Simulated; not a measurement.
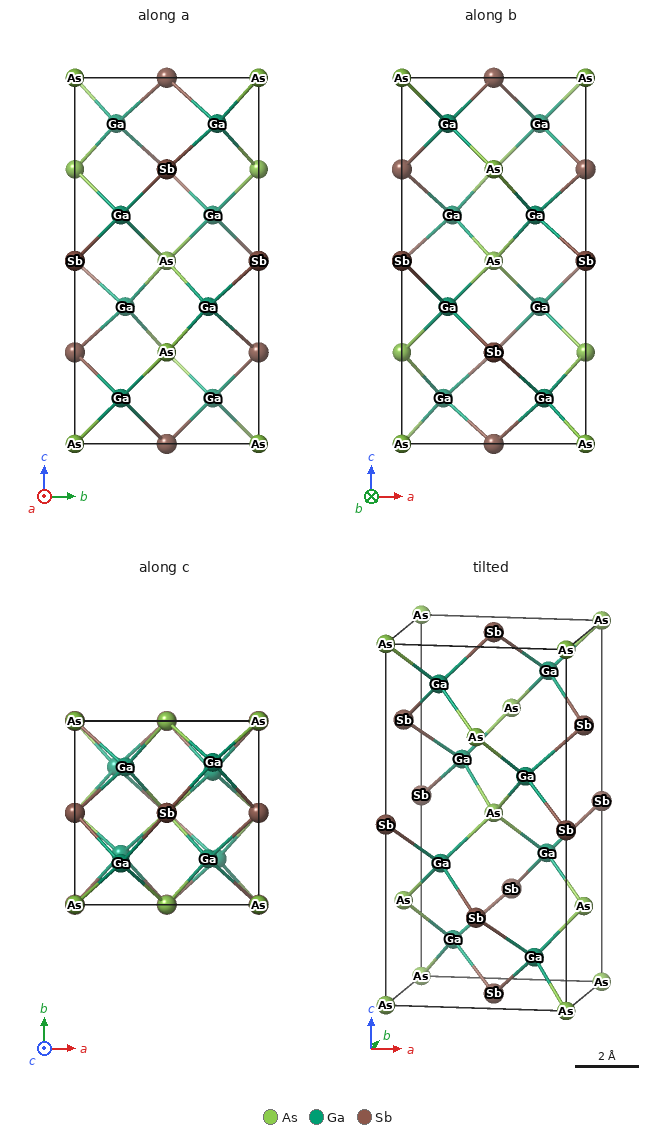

View along the a axis, along the b axis, along the c axis and slightly off an axis, drawn as a ball-and-stick model. Thin lines show the conventional unit cell, with boundary atoms drawn in all their periodic places.

Lattice parameters: a = 5.905 Å, b = 5.905 Å, c = 11.766 Å, α = 90.00°, β = 90.00°, γ = 90.00°.

Question: Convert the drawing into a table of Wyckoff sites, with free fractional coordinates to two decimals.

Answer: Space group I-42d (No. 122).
```tsv
atom	site	x	y	z
As	4a	0.00	0.50	0.25
Ga	8d	0.77	0.25	0.1250
Sb	4b	0.50	0.00	0.25
```

It derives from a structure type filled with these elements by a generator (whether the compound takes this form wasn't checked). Earlier steps of the study, as a rule a relaxation of our own, may have changed the cell and positions, so they can lie some per cent off the listed ones. The program was used for an electronic-structure calculation on it.
